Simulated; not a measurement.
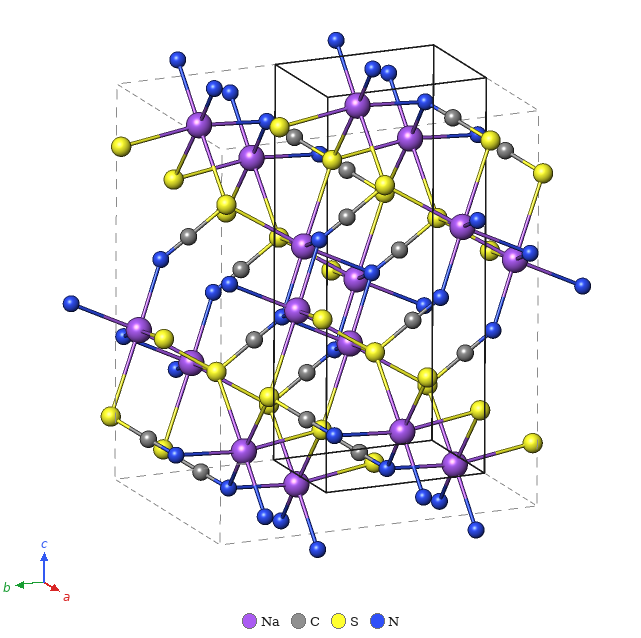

Crystal structure, ball-and-stick style, seen from a general direction. 2×2×1 cells are drawn; the solid outline is the conventional unit cell. A few atoms beyond the faces are included.

Connected in the drawing: C–N up to 1.71 Å, C–S up to 2.10 Å, N–Na up to 3.06 Å, Na–S up to 3.52 Å (cut-off distances).

The composition is NaCSN.

### Describe the environment of the S atoms.

Each S has three Na and one C in a distorted tetrahedral arrangement.

### What does the coordination shell of Na look like?

Three S and three N in a distorted octahedral arrangement.

### What is the topology of the bonding, in broad terms?

With all bonds counted the structure is a three-dimensional framework. Leaving out the bonds to Na, what remains is separate CSN groups.

It goes back to a structure as deposited in the Crystallography Open Database. The cell was then strained or its atoms displaced on purpose. The program was used for an electronic-structure calculation on it.

The run behind this (16 atoms in its input) took 54 s of wall time on one thread (processor not recorded). The command was `dft run input.yaml --threads 1 --pin off --max-ram 3072MiB --backend cpu --events-out ev --progress --plain --runs-dir out`. The program was a development build.
